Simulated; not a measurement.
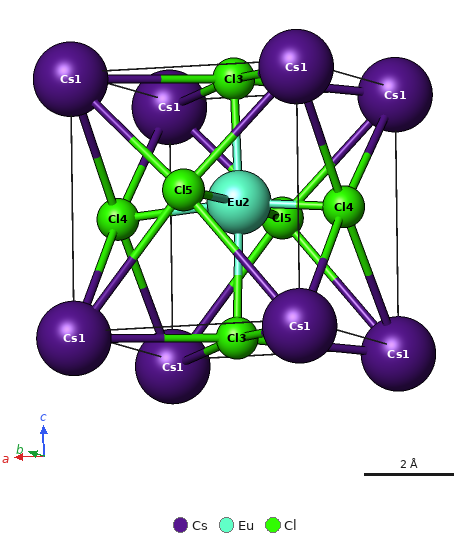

The input geometry (ball-and-stick view of the cell of the calculation, seen at an oblique angle; atoms are numbered from 1 in the order of the input).

## Density-of-states calculation of CsEuCl$_{3}$

- system: CsEuCl$_{3}$ (P1, 5 atoms in the cell)
- method: DFT with PBE, PAW plane waves, no spin polarisation

The structure is a deliberately distorted cell. It belongs to a series of runs on one base structure; here: another self-consistent electronic state. Figures and captions count atoms from 1; the log counts them from 0 in places.

### Log
```
Warning: checkpoint.read: basis.xc_grid differs: saved 1, current 2 (points along each axis for each point of the dense box; where the key is left out runs that use forces, runs that use the stress, dielectric runs by a finite field, finite-displacement phonons, runs of phonons.displacement_patterns under a GGA or a meta-GGA, phonons by method: dfpt, dielectric runs by the response, runs on support functions, runs on PAW files under a meta-GGA or a hybrid on one, runs at kind: all_electron or under a hybrid on a GGA, runs under a text's formulas of a gradient, and runs on PAW files that evaluate rPW86 or Becke's exchange or LYP's correlation can take a finer level, which can go by the root key accuracy; a number is taken as typed: the saved number, typed, holds this deck to the state's level, where the deck is accepted there); the SCF iterates at this deck's level from the saved density; a trajectory continued from that state goes on on another energy surface; basis.xc_grid: 1, typed and accepted, keeps it on the saved one
Eu: projections on atomic orbitals take those of the free atom [Kr 4d10] 4f7 5s2 5p6 5d0 6s2, of charge +0.00 (hamiltonian.pseudopotentials.projection_atoms); the dataset's partial waves leave at most 1.0e-3 of an orbital's norm unspanned inside its sphere
band count auto-derived: 31 (N_el = 47.0; filled up to band 24; 29 by the electrons, moments and atoms)
Engine: dft, x86_64-unknown-linux-gnu
Pseudopotentials: kind: paw
Pseudopotential: Cs, paw, valence charge 9, recommended cutoff 420 eV (normal), Cs.paw
Pseudopotential: Eu, paw, valence charge 17, recommended cutoff 420 eV (normal), Eu.paw
Pseudopotential: Cl, paw, valence charge 7, recommended cutoff 420 eV (normal), Cl.paw
Functional definition: PBE
  parameter kappa = 0.804
  parameter beta = 0.06672455060314922
  exchange = pbe_x(kappa = kappa, mu = beta*pi^2/3)
  correlation = pbe_c(beta = beta)
Crystal: 5 atoms, lattice volume = 183.318 Å³
Basis set: ecut = 420 eV, 3581 PW (Γ), exchange–correlation on 80×80×80 points (8 copies of the dense FFT grid, shifted against one another)
Bands: 31, of which v1, the nominal top of the filled ones, is band 24 counted from 1 (23 counted from 0)
Symmetry: 1 space group operations
Space group: P1 (ITA 1), of the structure as read, at distance tolerance 5.7e-5 Å
k-points: 19 of 36 (time reversal used)
Non-local potential: Cs, projectors of the file, l = 0: 3, l = 1: 2, l = 2: 2, l = 3: 2
Non-local potential: Eu, projectors of the file, l = 0: 3, l = 1: 2, l = 2: 2, l = 3: 3
Non-local potential: Cl, projectors of the file, l = 0: 2, l = 1: 2, l = 2: 2
PAW form: soft (Blöchl's): semilocal exchange-correlation on the pseudo side does not see the compensation charge
PAW one-centre angular grid: Cs, 194 points (default); XC on 64 Gauss nodes
PAW one-centre angular grid: Eu, 590 points (default); XC on 64 Gauss nodes
PAW one-centre angular grid: Cl, 110 points (default); XC on 64 Gauss nodes
Initial density: read from a saved state, or passed on in memory by an earlier SCF of this step, an earlier step, the calling program or the single point that the run made first
Initial wavefunctions: pseudopotential atomic-orbital guess
Functional: x = pbe(κ = 0.804, μ = 0.2195149727645171), c = pbe(β = 0.06672455060314922)
iter 1 solved again at ethr=2.14e-6 eV; its pass at ethr=3.10e-3 eV (dr2=1.01e-3 eV) is discarded
SCF iter   1: F=—  HF=-17679.356659 eV  |F-HF|=—  |Δ(HF+E_count)|=         —  Δρ=1.23e-3  dr2=3.31e-4  ethr=2.14e-6  ⟨swp⟩=3.1  Hψ=4352  notcnv=0
preconditioner: auto → LDOS  [metal: Δε(μ)=0.001 eV  Ē_g=6.384 eV  σ=0.100 eV  W_gap=0.00  n_scr=28 (ndim 8)  ℏωp=15.3 eV  f_vac=0.094  D(μ)=33.60/eV (n_scr^D=584)  β→1.0]
SCF iter   2: F=—  HF=-17679.370939 eV  |F-HF|=—  |Δ(HF+E_count)|=   1.43e-2  Δρ=3.89e-3  dr2=8.36e-3  ethr=7.04e-7  ⟨swp⟩=2.0  Hψ=1176  notcnv=0  recentre
SCF iter   3: F=—  HF=-17679.361109 eV  |F-HF|=—  |Δ(HF+E_count)|=   9.83e-3  Δρ=1.35e-3  dr2=7.15e-4  ethr=7.04e-7  ⟨swp⟩=2.0  Hψ=1168  notcnv=0
SCF iter   4: F=—  HF=-17679.364384 eV  |F-HF|=—  |Δ(HF+E_count)|=   3.28e-3  Δρ=7.30e-4  dr2=1.12e-4  ethr=7.04e-7  ⟨swp⟩=1.1  Hψ=591  notcnv=0
SCF iter   5: F=—  HF=-17679.368436 eV  |F-HF|=—  |Δ(HF+E_count)|=   4.05e-3  Δρ=4.11e-4  dr2=5.44e-5  ethr=2.39e-7  ⟨swp⟩=2.4  Hψ=1058  notcnv=0
SCF iter   6: F=—  HF=-17679.369930 eV  |F-HF|=—  |Δ(HF+E_count)|=   1.49e-3  Δρ=6.57e-5  dr2=7.34e-6  ethr=1.16e-7  ⟨swp⟩=2.0  Hψ=1071  notcnv=0
SCF iter   7: F=—  HF=-17679.369931 eV  |F-HF|=—  |Δ(HF+E_count)|=   1.67e-6  Δρ=1.10e-4  dr2=8.58e-6  ethr=1.56e-8  ⟨swp⟩=1.2  Hψ=635  notcnv=0
SCF iter   8: F=—  HF=-17679.369935 eV  |F-HF|=—  |Δ(HF+E_count)|=   3.76e-6  Δρ=2.62e-4  dr2=4.03e-5  ethr=1.56e-8  ⟨swp⟩=1.0  Hψ=589  notcnv=0  recentre
SCF iter   9: F=—  HF=-17679.369932 eV  |F-HF|=—  |Δ(HF+E_count)|=   2.46e-6  Δρ=3.43e-5  dr2=1.44e-6  ethr=1.56e-8  ⟨swp⟩=2.1  Hψ=1061  notcnv=0
SCF iter  10: F=—  HF=-17679.369935 eV  |F-HF|=—  |Δ(HF+E_count)|=   2.28e-6  Δρ=1.44e-4  dr2=1.18e-5  ethr=3.06e-9  ⟨swp⟩=2.6  Hψ=1064  notcnv=0  recentre
SCF iter  11: F=—  HF=-17679.369933 eV  |F-HF|=—  |Δ(HF+E_count)|=   1.44e-6  Δρ=5.11e-5  dr2=1.79e-6  ethr=3.06e-9  ⟨swp⟩=2.4  Hψ=1039  notcnv=0
SCF iter  12: F=—  HF=-17679.369932 eV  |F-HF|=—  |Δ(HF+E_count)|=   1.43e-6  Δρ=6.64e-5  dr2=2.63e-6  ethr=3.06e-9  ⟨swp⟩=2.2  Hψ=843  notcnv=0
SCF iter  13: F=—  HF=-17679.369927 eV  |F-HF|=—  |Δ(HF+E_count)|=   5.05e-6  Δρ=4.88e-5  dr2=1.17e-6  ethr=3.06e-9  ⟨swp⟩=1.1  Hψ=590  notcnv=0
SCF iter  14: F=—  HF=-17679.369931 eV  |F-HF|=—  |Δ(HF+E_count)|=   3.96e-6  Δρ=2.36e-5  dr2=3.35e-7  ethr=2.50e-9  ⟨swp⟩=1.0  Hψ=589  notcnv=0
SCF iter  15: F=—  HF=-17679.369932 eV  |F-HF|=—  |Δ(HF+E_count)|=   1.12e-6  Δρ=2.49e-5  dr2=3.63e-7  ethr=7.12e-10  ⟨swp⟩=1.0  Hψ=589  notcnv=0
SCF iter  16: F=—  HF=-17679.369933 eV  |F-HF|=—  |Δ(HF+E_count)|=   1.26e-6  Δρ=3.85e-5  dr2=8.35e-7  ethr=7.12e-10  ⟨swp⟩=1.0  Hψ=589  notcnv=0  recentre
SCF iter  17: F=—  HF=-17679.369934 eV  |F-HF|=—  |Δ(HF+E_count)|=   7.26e-7  Δρ=1.70e-5  dr2=2.03e-7  ethr=7.12e-10  ⟨swp⟩=1.0  Hψ=589  notcnv=0
SCF iter  18: F=-17679.369934 eV  HF=-17679.369934 eV  |F-HF|=2.93e-8  |Δ(HF+E_count)|=   2.91e-7  Δρ=8.26e-6  dr2=7.63e-8  ethr=2.13e-10  ⟨swp⟩=8.8  Hψ=4689  notcnv=0
SCF 1 converged in 18 iterations: F = -17679.369934 eV  dr2 = 7.63e-8
  greatest PAW one-centre occupation: 0.990 electrons in one spin orbital (limit 2), on the Eu atom at site 1 (counted from 0), in its partial waves of l = 0
```

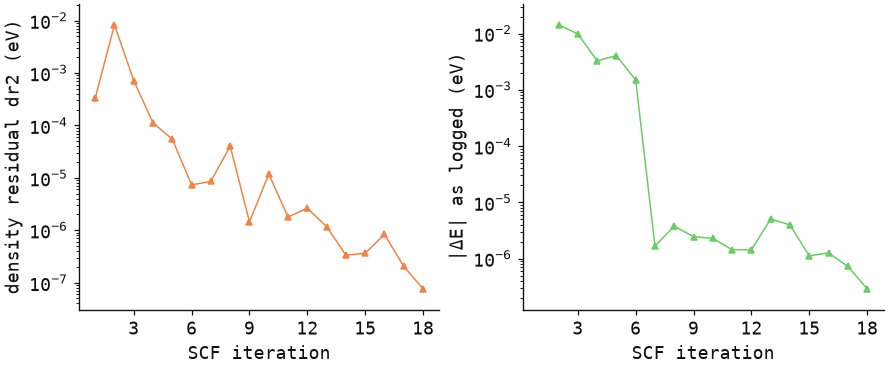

Convergence of the self-consistent field: density residual dr2 and size of the energy change against the SCF iteration. The residual falls unevenly and jumps up by a factor of two or more 4 times on the way down.

```
SCF converged after 18 iterations
Free energy (F): -17679.369934 eV
Harris-Foulkes:  -17679.369934 eV  (|F-HF|=2.93e-8)
Internal energy: -17678.425596 eV  (E = F + TS)
E sigma→0 (E₀):  -17678.897765 eV
Entropy (-TS):   -0.944338 eV (-188.868 meV/atom)
Fermi energy:    6.899282 eV
--- Per-component energies (eV) ---
  E_band       = -209.251009
  E_kinetic    = 984.713063
  E_local      = -3984.729870  (includes V_loc(G=0)·N_el)
  E_nonlocal   = 584.335274
  E_hartree    = 1563.991793
  E_xc         = -676.275744
  E_vxc        = -699.550235  (∫ρ·V_xc dr)
  E_paw        = -13424.599507  (= ΣΔE_a)
  E_vpaw       = -222.017999  (= ΣTr[D̂ρ^β])
  E_aug_tail   = 0.000267  (compensation charges beyond the density's cutoff)
  E_ewald      = -2725.860872
  E_smearing   = -0.944338  (= −TS)
  E_closure    = -0.000000  (closes the sum)
  Σ components = -17679.369934   (vs F -17679.369934, Δ=0.00e0)
--- Forces (eV/Å), atoms counted from 1 ---
  atom   1  Cs    -0.09224220     0.13946774     0.06785587
  atom   2  Eu     2.26409096     0.27890889    -0.07140470
  atom   3  Cl     0.11097787     0.03037264     0.12377248
  atom   4  Cl    -2.43441161    -0.08437843    -0.13488708
  atom   5  Cl     0.15159850    -0.36436994     0.01465957
  max |Σ_I F_I| component: 1.35e-5 eV/Å
--- Stress (GPa, compression-positive) ---
        3.889222       0.057545       0.205839
        0.057546      -0.371862       0.240616
        0.205840       0.240614      -1.536624
  P = ⅓ Tr σ = 0.6602 GPa (6.602 kbar)
--- Band table (eV; the first three rows and the last of 19) ---
  k-point 0: bands = ["-34.7228", "-17.3238", "-14.2488", "-13.9140", "-13.8624", "-10.6978", "-10.4482", "-10.4090", "-4.1509", "-4.1227", "-4.1081", "0.6179", "0.7346", "0.8466", "1.1348", "1.2367", "1.4146", "1.4699", "1.5262", "1.6080", "6.8542", "6.8946", "6.9103", "6.9180", "6.9441", "6.9766", "6.9986", "7.1424", "7.5283", "7.7261", "7.9087"]
  k-point 1: bands = ["-34.7228", "-17.3231", "-14.2491", "-13.9202", "-13.9118", "-10.6786", "-10.4443", "-10.2938", "-4.1397", "-4.1241", "-4.1024", "0.4708", "0.6662", "0.8316", "0.9078", "1.1109", "1.1644", "1.4367", "1.5552", "1.5884", "6.8687", "6.8847", "6.8936", "6.9100", "6.9232", "6.9547", "6.9863", "7.8484", "8.0368", "8.2300", "8.3266"]
  k-point 2: bands = ["-34.7228", "-17.3231", "-14.2490", "-13.9202", "-13.9119", "-10.6782", "-10.4446", "-10.2933", "-4.1501", "-4.1173", "-4.1031", "0.4701", "0.6629", "0.8479", "0.8820", "1.0691", "1.1990", "1.4328", "1.5800", "1.6149", "6.8645", "6.8816", "6.9018", "6.9099", "6.9222", "6.9540", "6.9853", "7.7591", "8.0862", "8.1469", "8.3892"]
  k-point 18: bands = ["-34.7222", "-17.3193", "-14.4260", "-14.0148", "-13.9167", "-10.3009", "-10.2324", "-10.1878", "-4.1942", "-4.1782", "-4.1582", "-0.2865", "0.3339", "0.4379", "0.6134", "0.7225", "0.9273", "1.6690", "1.7406", "1.8718", "6.8034", "6.8427", "6.8469", "6.8676", "6.8717", "6.8824", "6.9012", "8.5018", "8.6720", "8.8725", "9.0681"]
--- Löwdin populations: 5 sites ---
  site symbol       q [e]
     0     Cs      8.1620
     1     Eu     16.6713
     2     Cl      7.4278
     3     Cl      7.2451
     4     Cl      7.3642
  spilling = 0.002758 (of n_electrons = 47.000000)
```

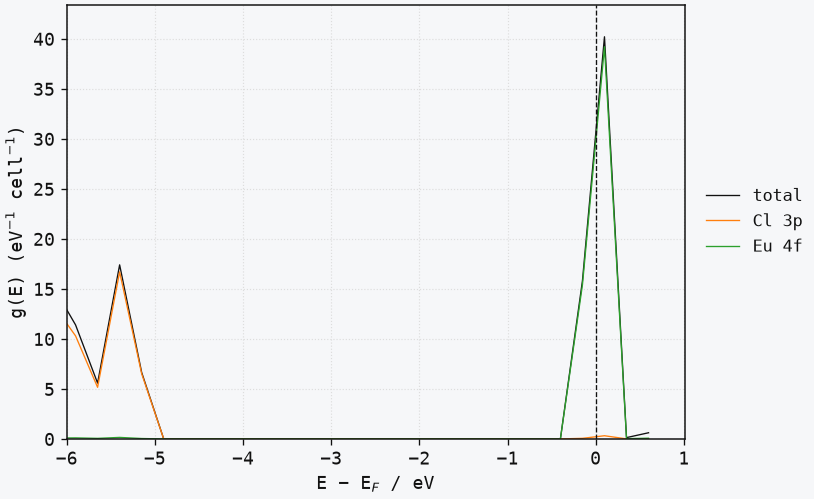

Density of states (projected on Löwdin-orthogonalised atomic shells), with energies from the Fermi level. There are states at the Fermi level: a metal at this level of theory. The curves stop near 0.6 eV above the Fermi level, where the computed bands end.

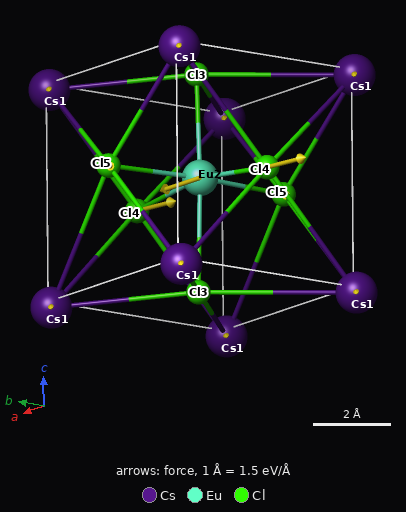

Forces on the atoms as yellow arrows (ball-and-stick view of the cell of the calculation, seen at an oblique angle; atoms are numbered from 1 in the order of the input); the smallest are left out. The largest act on Cl4 (2.44 eV/Å); Eu2 (2.28 eV/Å). The geometry is not a stationary point of this energy.

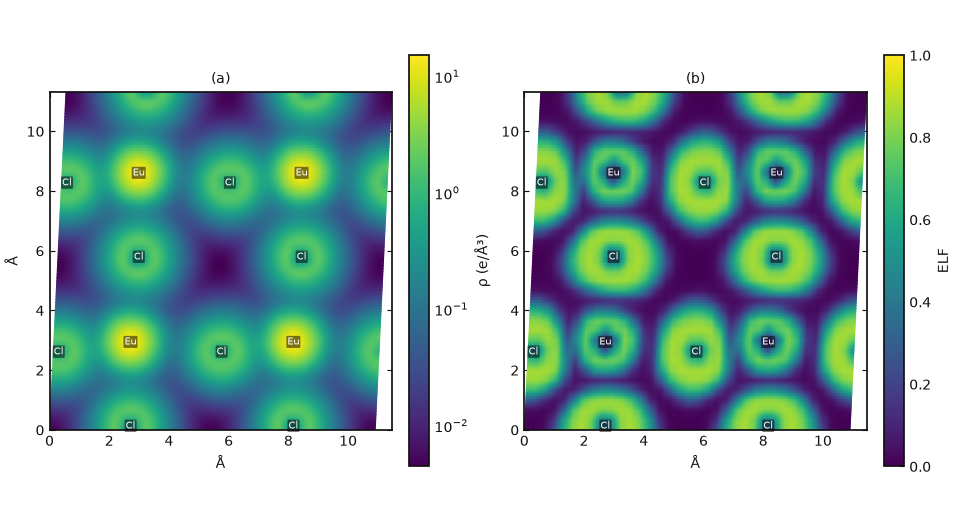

(a) valence pseudo-density; (b) electron localisation function on the plane of lattice vectors 1 and 2 of the input at fractional height 0.526 along vector 3, 2 × 2 cells, interpolated from points about 0.3 Å apart. The plane passes within 0.2 Å of Eu and Cl sites. The density in this plane falls to 0.0046 e/Å³ at its lowest. The fields are smooth PAW fields, not the true ones close to the nuclei.

The run was set up as follows.

### The input
```yaml
crystal:
  lattice:
    - [5.452103, 0.135426, 0.039652]
    - [0.135426, 5.665353, -0.072654]
    - [0.039872, -0.073057, 5.939689]
  atoms:
    - { symbol: Cs, position: [0.012716, 0.972365, 0.97863] }
    - { symbol: Eu, position: [0.470769, 0.519716, 0.52583] }
    - { symbol: Cl, position: [0.486173, 0.522876, 0.002975] }
    - { symbol: Cl, position: [0.033289, 0.462052, 0.494249] }
    - { symbol: Cl, position: [0.496605, 0.023377, 0.520926] }
kpoints:
  mp_grid: { grid: [4, 3, 3], shift: [0.0, 0.5, 0.0] }
magnetization:
  spin_polarized: false
scf:
  occupations: { method: fermi_dirac }
  lower_state_search: "off"
  max_iter: 200
hamiltonian:
  pseudopotentials: { kind: paw }
  xc: pbe
basis:
  ecutwfc: 420
  fft_grid_basis: typed
output:
  forces: true
  stress: true
  eigenvalues: true
  populations: true
  elf: true
  write_potential: true
  volumetric_format: npy
  dos:
    e_range: [-12, 8]
    de: 0.05
    projected: { site_lists: { Cl: [Cl], Cs: [Cs], Eu: [Eu] } }
checkpoint:
  read: saved_state
```

### Summary

```json
{"quantity": "outcome", "value": "converged"}
{"quantity": "space group (tolerance 0.01 Å)", "value": "P1 (1)"}
{"quantity": "electrons treated", "value": "47"}
{"quantity": "free energy", "value": "−17679.3699 eV"}
{"quantity": "Fermi energy", "value": "6.899 eV"}
{"quantity": "pressure", "value": "0.66 GPa"}
{"quantity": "electronic character", "value": "metal"}
{"quantity": "largest force (length of the vector)", "value": "2.440 eV/Å"}
{"quantity": "hardware", "value": "1 thread of an x86-64 CPU, shared host"}
{"quantity": "wall time", "value": "10 s"}
{"quantity": "peak memory", "value": "0.47 GiB"}
```

### Notes

The f shell of Eu is treated without spin polarisation, U or a localised state, so a metallic result may be an artefact of the set-up. This electronic state lies 1417 meV per atom above the lowest one found.
